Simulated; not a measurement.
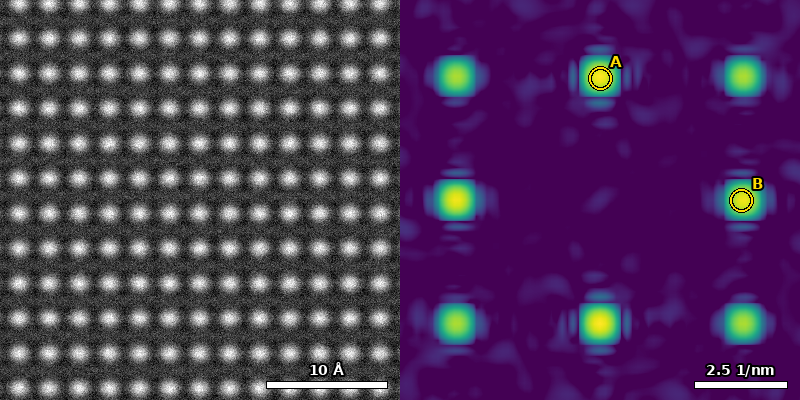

HRTEM-like image of LuSb (P6_3/mmc, No. 194) along [210]. Simulated in the weak-phase-object approximation with neutral-atom potentials: 80 kV, Cs = −20 µm, defocus +110 Å (negative is underfocus), defocus spread 12 Å, aperture 0.78 1/Å. Shot noise was added. Atomic positions: coordinates from a relaxation at fixed volume with DFT PBEsol, scalar-relativistic, plane waves, PAW; the starting structure was generated, so it need not be a known form of this composition.

The right panel is the modulus of the image's Fourier transform on a logarithmic scale.

a = 5.072 Å, b = 5.072 Å, c = 5.906 Å, α = 90.00°, β = 90.00°, γ = 120.00°

> Index the marked spots and give their plane spacings (the zone axis points at the viewer; indices equivalent by symmetry, or all signs reversed, are as good).

A: (0 0 -2), d = 2.95 Å; B: (1 -2 0), d = 2.54 Å. A and B enclose 90°, and every spot obeys the zone law hu + kv + lw = 0 for [210].

The PBEsol fixed-volume relaxation behind this (4 atoms in its input) took 28 s of wall time on 4 threads (processor not recorded). The program was a development build.
